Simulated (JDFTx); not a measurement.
## Run report: GaN, single-point calculation

System: GaN (P-6m2, 2 atoms in the cell).
Method: Kohn-Sham DFT of a periodic cell, PBE, PseudoDojo-SR-PBE-0.5-standard, no spin polarisation (JDFTx 1.7.0 (patched build)).

The structure was built on a prototype by a generator; it need not be a known phase.

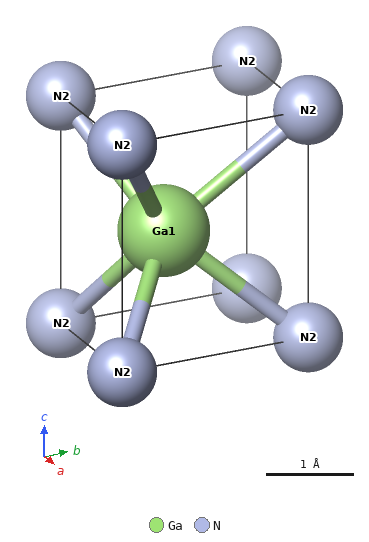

*The structure (ball-and-stick view of the cell of the calculation, seen slightly off an axis; atoms are numbered from 1 in the order of the input).*

### Results in brief

```tsv
quantity	value
outcome	converged
space group (tolerance 0.01 Å)	P-6m2 (187)
electrons treated	18
free energy	−2096.8782 eV
Fermi energy	13.687 eV
gap on the k-point mesh	none (metallic)
pressure	0.26 GPa
largest force (length of the vector)	under 0.001 eV/Å
hardware	1 thread of Arm Neoverse V1, 24 GiB of memory available, shared host
wall time	21 s
peak memory	0.07 GiB
```

### Remarks

Points of doubt noted for this run: coarse mesh. The k-point mesh may be coarse for a cell of this size, so the results may not be converged.

### Input file
```
lattice \
    5.6325932761    -2.8162966381     0.0000000000 \
    0.0000000000     4.8779689428     0.0000000000 \
    0.0000000000     0.0000000000     5.0708343910
coords-type Cartesian
ion Ga     2.8163248010     1.6259733877     2.5354171955 1
ion N      0.0000000000     0.0000000000     0.0000000000 1

ion-species pseudo/Ga.upf
ion-species pseudo/N.upf
elec-cutoff 42 336
elec-ex-corr gga-PBE
kpoint-folding 5 5 5
elec-smearing Fermi 0.0018374661
elec-n-bands 15
electronic-SCF nIterations 100 energyDiffThreshold 1e-09
electronic-minimize nIterations 30 energyDiffThreshold 1e-7
converge-empty-states yes
forces-output-coords Cartesian

dump-name run.$VAR
dump End Ecomponents EigStats BandEigs Kpoints Forces Stress State
```

Launch command:
```bash
jdftx -c 1 -i GaN.in -o GaN.out
```

### What the program printed
```
*************** JDFTx 1.7.0 (patched build) ***************

Input parsed successfully to the following command list (including defaults):
[... the input with its defaults ...]

---------- Setting up symmetries ----------

Found 24 point-group symmetries of the bravais lattice
Found 12 space-group symmetries with basis
NOTE: symmetries hold only approximately (changing the metric by 2.4e-08 and atomic positions by 2.8e-05 bohrs), and energies do not
      resolve such small strains or displacements: for these, use symmetries none or a smaller symmetry-threshold.
Applied RMS atom displacement 1.62599e-05 bohrs to make symmetries exact.

---------- Initializing the Grid ----------
R =
[      5.63259      -2.8163            0  ]
[            0      4.87797            0  ]
[            0            0      5.07083  ]
unit cell volume = 139.324
G =
[     1.1155   0.644037         -0  ]
[          0    1.28807          0  ]
[          0         -0    1.23908  ]
Minimum fftbox size, Smin = [  48  48  44  ]
Chosen fftbox size, S = [  48  48  48  ]

---------- Initializing tighter grid for wavefunction operations ----------
R =
[      5.63259      -2.8163            0  ]
[            0      4.87797            0  ]
[            0            0      5.07083  ]
unit cell volume = 139.324
G =
[     1.1155   0.644037         -0  ]
[          0    1.28807          0  ]
[          0         -0    1.23908  ]
Minimum fftbox size, Smin = [  36  36  32  ]
Chosen fftbox size, S = [  36  36  32  ]

---------- Exchange Correlation functional ----------
Initalized PBE GGA exchange.
Initalized PBE GGA correlation.

---------- Setting up pseudopotentials ----------
Width of ionic core gaussian charges (only for fluid interactions / plotting) set to 0

Reading pseudopotential file 'pseudo/Ga.upf':
  'Ga' pseudopotential, 'PBE' functional
  Generated using ONCVPSP code by D. R. Hamann
  13 valence electrons, 3 orbitals, 6 projectors, 1001 radial grid points, with lMax = 2
    3D    l: 2   occupation: 10.0   eigenvalue: -0.703915
    4S    l: 0   occupation:  2.0   eigenvalue: -0.328859
    4P    l: 1   occupation:  1.0   eigenvalue: -0.094784
  Core radius for overlap checks: 1.84 bohrs.

Reading pseudopotential file 'pseudo/N.upf':
  'N' pseudopotential, 'PBE' functional
  Generated using ONCVPSP code by D. R. Hamann
  5 valence electrons, 2 orbitals, 4 projectors, 1001 radial grid points, with lMax = 1
    2S    l: 0   occupation:  2.0   eigenvalue: -0.682907
    2P    l: 1   occupation:  3.0   eigenvalue: -0.260548
  Core radius for overlap checks: 1.31 bohrs.

Initialized 2 species with 2 total atoms.

Folded 1 k-points by 5x5x5 to 125 k-points.

---------- Setting up k-points, bands, fillings ----------
Adding inversion symmetry to k-mesh for non-inversion-symmetric unit cell.
Reduced to 15 k-points under symmetry.
Computing the number of bands and number of electrons
Calculating initial fillings.
nElectrons:  18.000000   nBands: 15   nStates: 15

----- Setting up reduced wavefunction bases (one per k-point) -----
average nbasis = 1811.096 , ideal nbasis = 1811.318

---------- Setting up ewald sum ----------
Optimum gaussian width for ewald sums = 1.842528 bohr.
Real space sum over 1331 unit cells with max indices [  5  5  5  ]
Reciprocal space sum over 2197 terms with max indices [  6  6  6  ]

---------- Allocating electronic variables ----------
Initializing wave functions:  linear combination of atomic orbitals
Note: number of bands (15) exceeds available atomic orbitals (13)
Ga pseudo-atom occupations:   s ( 2 )  p ( 1 )  d ( 10 )
N pseudo-atom occupations:   s ( 2 )  p ( 3 )
	FillingsUpdate:  mu: +0.653749479  nElectrons: 18.000000
LCAOMinimize: Iter:   0  F: -76.8637470490155579  |grad|_K:  1.494e-02  alpha:  1.000e+00
	FillingsUpdate:  mu: +0.546621877  nElectrons: 18.000000
LCAOMinimize: Iter:   1  F: -77.0081034862900680  |grad|_K:  3.486e-03  alpha:  3.057e-01  linmin: -1.347e-01  cgtest:  7.313e-01
LCAOMinimize: Encountered beta<0, resetting CG.
[... 8 lines of inner loops ...]
LCAOMinimize: Encountered beta<0, resetting CG.
	FillingsUpdate:  mu: +0.516651989  nElectrons: 18.000000
LCAOMinimize: Iter:   6  F: -77.0135083169668349  |grad|_K:  4.268e-06  alpha:  2.236e-01  linmin: -7.082e-03  cgtest:  1.548e-02
LCAOMinimize: Converged (|Delta F|<1.000000e-06 for 2 iters).

-------- Electronic minimization -----------
Will mix electronic density at each iteration.
	FillingsUpdate:  mu: +0.516651989  nElectrons: 18.000000
	FillingsUpdate:  mu: +0.505511665  nElectrons: 18.000000
SCF: Cycle:  0   F: -77.054774131576352   dF: -4.127e-02   |Residual|: 6.500e-02   |deigs|: 2.707e-01
	FillingsUpdate:  mu: +0.498913905  nElectrons: 18.000000
SCF: Cycle:  1   F: -77.057659392638001   dF: -2.885e-03   |Residual|: 3.251e-02   |deigs|: 1.059e-02
	FillingsUpdate:  mu: +0.502784451  nElectrons: 18.000000
SCF: Cycle:  2   F: -77.058830852832301   dF: -1.171e-03   |Residual|: 1.359e-02   |deigs|: 3.116e-03
	FillingsUpdate:  mu: +0.502926174  nElectrons: 18.000000
SCF: Cycle:  3   F: -77.058847557689674   dF: -1.670e-05   |Residual|: 2.818e-03   |deigs|: 7.518e-04
	FillingsUpdate:  mu: +0.502824063  nElectrons: 18.000000
SCF: Cycle:  4   F: -77.058849420852056   dF: -1.863e-06   |Residual|: 1.325e-03   |deigs|: 4.141e-04
	FillingsUpdate:  mu: +0.502986182  nElectrons: 18.000000
SCF: Cycle:  5   F: -77.058851945769447   dF: -2.525e-06   |Residual|: 3.639e-04   |deigs|: 1.483e-04
	FillingsUpdate:  mu: +0.502981788  nElectrons: 18.000000
SCF: Cycle:  6   F: -77.058852087985755   dF: -1.422e-07   |Residual|: 8.508e-05   |deigs|: 6.622e-05
	FillingsUpdate:  mu: +0.502981155  nElectrons: 18.000000
SCF: Cycle:  7   F: -77.058852099521815   dF: -1.154e-08   |Residual|: 2.187e-05   |deigs|: 6.382e-05
	FillingsUpdate:  mu: +0.502981704  nElectrons: 18.000000
SCF: Cycle:  8   F: -77.058852103292423   dF: -3.771e-09   |Residual|: 1.879e-05   |deigs|: 1.359e-04
	FillingsUpdate:  mu: +0.502982625  nElectrons: 18.000000
SCF: Cycle:  9   F: -77.058852104463796   dF: -1.171e-09   |Residual|: 3.304e-06   |deigs|: 1.912e-04
	FillingsUpdate:  mu: +0.502982751  nElectrons: 18.000000
SCF: Cycle: 10   F: -77.058852104665789   dF: -2.020e-10   |Residual|: 1.347e-06   |deigs|: 1.137e-04
	FillingsUpdate:  mu: +0.502982664  nElectrons: 18.000000
SCF: Cycle: 11   F: -77.058852104738250   dF: -7.246e-11   |Residual|: 6.721e-07   |deigs|: 1.199e-04
SCF: Converged (|Delta E|<1.000000e-09 for 2 iters).

Setting wave functions to eigenvectors of Hamiltonian
Converging empty states (this may take a while): |deigs|: 1.005e-03

# Stress tensor in Cartesian coordinates [Eh/a0^3]:
[ -9.85523e-06            0            0  ]
[            0 -9.85523e-06            0  ]
[            0            0 -6.82693e-06  ]

# Ionic positions in cartesian coordinates:
ion Ga   2.816310719516667   1.625981517650000   2.535417195500000 1
ion N   0.000014081483334  -0.000008129950000   0.000000000000000 1

# Forces in Cartesian coordinates:
force Ga   0.000000000000000   0.000000000000000   0.000000000000000 1
force N   0.000000000000000   0.000000000000000   0.000000000000000 1

# Energy components:
   Eewald =      -62.2152719618255006
       EH =       18.9663708324393241
     Eloc =      -50.1758682819707573
      Enl =      -39.4827919336402502
      Exc =      -24.0351101445303499
 Exc_core =        9.7492027201443481
       KE =       70.1349379750510877
-------------------------------------
     Etot =      -77.0585307943320856
       TS =        0.0003213104061672
-------------------------------------
        F =      -77.0588521047382500

IonicMinimize: Iter:   0  F: -77.058852104738250  |grad|_K:  0.000e+00
IonicMinimize: Converged (|grad|_K<1.000000e-04).

#--- Lowdin population analysis ---
# oxidation-state Ga +0.804
# oxidation-state N -0.760

Dumping 'run.eigStats' ...
	eMin: -0.137383 at state 0 ( [ +0.000000 +0.000000 +0.000000 ] spin 0 )
	HOMO: +0.494524 at state 6 ( [ +0.000000 +0.400000 +0.000000 ] spin 0 )
	mu  : +0.502983
	LUMO: +0.503776 at state 12 ( [ +0.200000 +0.400000 +0.000000 ] spin 0 )
	eMax: +1.258505 at state 14 ( [ +0.200000 +0.400000 +0.400000 ] spin 0 )
	HOMO-LUMO gap: +0.009252
	Optical gap  : +0.051587 at state 8 ( [ +0.000000 +0.400000 +0.400000 ] spin 0 )
Done!
```

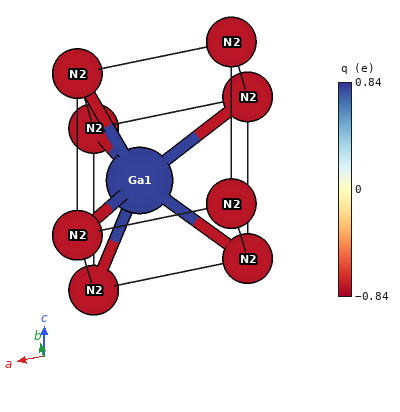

*Löwdin charges, as the colour of each atom (ball-and-stick view of the cell of the calculation, seen at an oblique angle; atoms are numbered from 1 in the order of the input).*

By element: Ga +0.80 and N −0.76 e.
